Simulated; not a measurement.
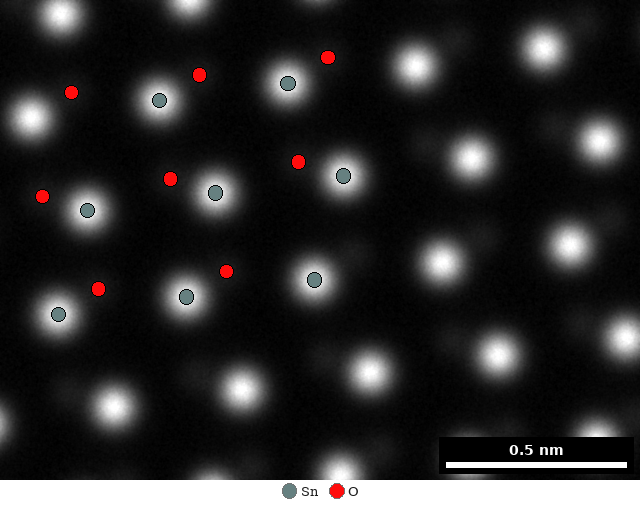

Dark-field STEM-like image of SnO (P6_3mc, No. 186) along [100]. The image is simulated as a sum over atoms of Z^1.6, blurred by a 0.84 Å probe (no channelling). The probe carries 15 % of its weight in a tail 2.5 times as wide. The display is stretched by a gamma of 0.8; percentages refer to the linear signal. Shot noise was added. Model: the end point of a relaxation with DFT, PAW plane waves, pbe; the starting structure was generated, so it need not be a known form of this composition.

Coloured dots in one corner mark the columns of the model.

> Describe what the image shows.

The columns repeat on a rectangular net of 3.60 × 5.52 Å (plane group pg). The brightest columns hold 1 Sn per repeat. The O columns make no clear peak of their own: they are too faint or too near a brighter column. The shortest distance between visible columns is 3.01 Å in projection (between Sn columns). Along the beam the structure repeats every 4.15 Å (by the cell; the image doesn't show it).

```csv
column,atoms along the beam per repeat,peak brightness
Sn,1 Sn,100 %
O,1 O,5 %
```

Run time: the run behind this (4 atoms in its input) needed 2.4 min on 2 threads of Arm Neoverse V1. The command was `dft run input.yaml --threads 2 --pin off --max-ram 2560MiB --backend cpu --events-out ev --progress --plain --runs-dir out`. The host was shared, so the time is rough. The program was a development build.
